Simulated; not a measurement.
Consider YbMn$_{2}$Ge$_{2}$.

Input file:

```
crystal:
  lattice:
    - [0.0, 3.9477514908, 0.0]
    - [3.9477514908, 0.0, 0.0]
    - [3.9477514908, 3.9477514908, -10.8843285272]
  atoms:
    - { symbol: Yb, position: [3.3e-09, 3.3e-09, 0.9999999967] }
    - { symbol: Mn, position: [0.75, 0.25, 0.75], spin: 2.39 }
    - { symbol: Mn, position: [0.25, 0.75, 0.75], spin: 2.39 }
    - { symbol: Ge, position: [0.3797930373, 0.3797930373, 0.6202069627] }
    - { symbol: Ge, position: [0.6202069607, 0.6202069607, 0.3797930393] }
    - { symbol: Yb, position: [-3.3e-09, -3.3e-09, 0.5000000033] }
    - { symbol: Mn, position: [0.75, 0.25, 0.25], spin: -2.39 }
    - { symbol: Mn, position: [0.25, 0.75, 0.25], spin: -2.39 }
    - { symbol: Ge, position: [0.3797930393, 0.3797930393, 0.1202069607] }
    - { symbol: Ge, position: [0.6202069627, 0.6202069627, 0.8797930373] }
basis:
  ecutwfc: 420
  ecutrho_ratio: 4
kpoints:
  mp_grid: { grid: [10, 10, 5] }
  band_path:
    path:
      - [[0.0, 0.0, 0.0], [0.5, 0.5, 1.0], [0.5, 0.5, 0.5], [0.0, 0.5, 0.0], [0.0, 0.0, 0.0], [0.0, 0.0, -1.0], [0.0, 0.43422417, -0.56577583]]
      - [[0.0, 0.56577583, 0.56577583], [0.0, 0.0, 0.0]]
      - [[0.5, 0.5, 1.0], [0.43422417, 0.56577583, 1.0]]
      - [[0.43422417, 0.43422417, -0.13155166], [0.0, 0.0, -1.0]]
    npoints: 10
hamiltonian:
  xc: pbe
scf:
  occupations: { method: gaussian, width: 0.05 }
  lower_state_search: "off"
  n_extra_bands: 50
output:
  forces: true
  stress: true
  eigenvalues: true
  populations: true
  hubbard: { sites: [{ species: Yb, l: f }] }
  dos: { projected: true, de: 0.02, nscf_kmesh: { grid: [15, 15, 8] } }
  bader: false
  write_density: true
  write_potential: true
  elf: true
  volumetric_format: npy
magnetization:
  spin_polarized: true
checkpoint:
  read: start.run
  write: ck
  compress: false
  write_wavefunctions: false
  write_every: 100000
```

Command:

```sh
dft run input.yaml --threads 4 --pin off --max-ram 7168MiB --backend cpu --events-out ev --progress --plain --runs-dir out
```

Below, planes, directions and counts refer to the cell of the magnetic structure (a = 3.95 Å, b = 3.95 Å, c = 10.88 Å, α = 90.00°, β = 90.00°, γ = 90.00°).

Space group I4/mmm; started from the ThCr2Si2 prototype; no Hubbard U on the f states and no spin–orbit coupling; spin-polarised.

Theory: DFT PBE, scalar-relativistic, plane waves, PAW.

Predict the valence pseudo-density, electron localisation function and spin density between the atoms.

Answer. Mn–Ge (2.43 Å): ρ at the midpoint is about 0.41 e/Å³; the ELF is about 0.40 at the midpoint.
Ge–Ge (2.62 Å): ρ at the midpoint is about 0.35 e/Å³; the ELF reaches about 0.60 near the midpoint.
The spin density sits on Mn: +2.2 μB (×2) and −2.2 μB (×2) in one cell of 10 atoms, with smaller moments on other sites: Ge (±0.07 μB): antiferromagnetic in this solution, which needn't be the ground state, with nearest magnetic neighbours parallel and the sign changing further off. The cell of the calculation (10 atoms) carries 0.0 μB of net spin moment.

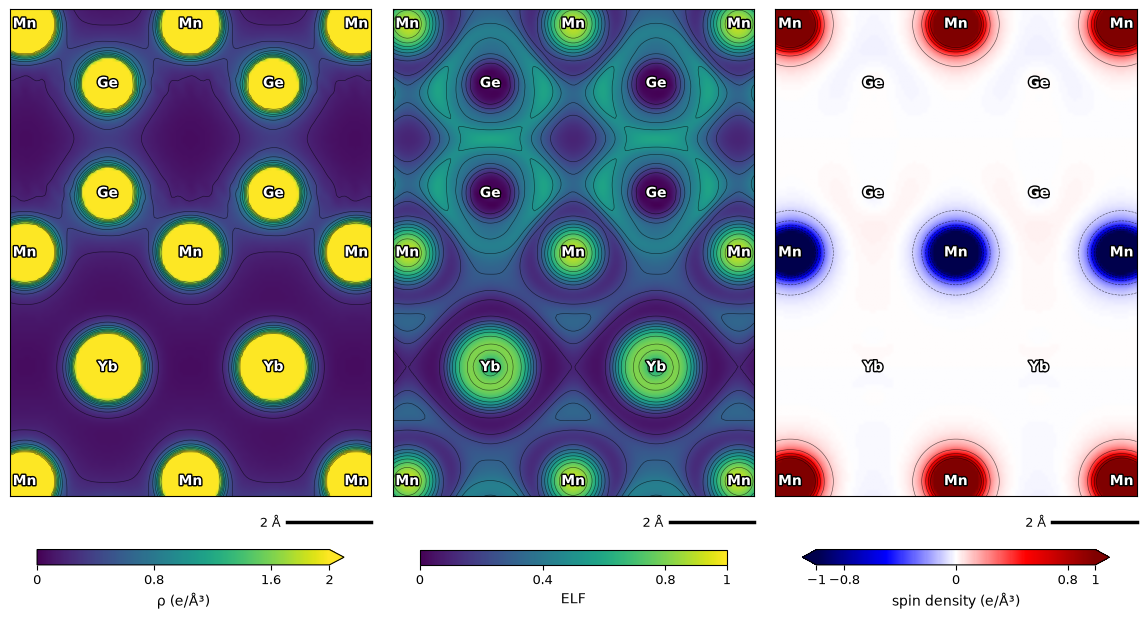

Computed valence pseudo-density, electron localisation function and spin density on the (100) plane of the cell of the magnetic structure, in this order. 

The density is the valence pseudo-density of a PAW calculation; it isn't the true density close to the nuclei.

Time and hardware: the run behind this (10 atoms in its input, 2 SCF iterations) needed 6.4 min of wall time on 4 threads of Arm Neoverse V2, with a peak memory of 5.2 GiB. The host was shared with other jobs. The program was a development build.
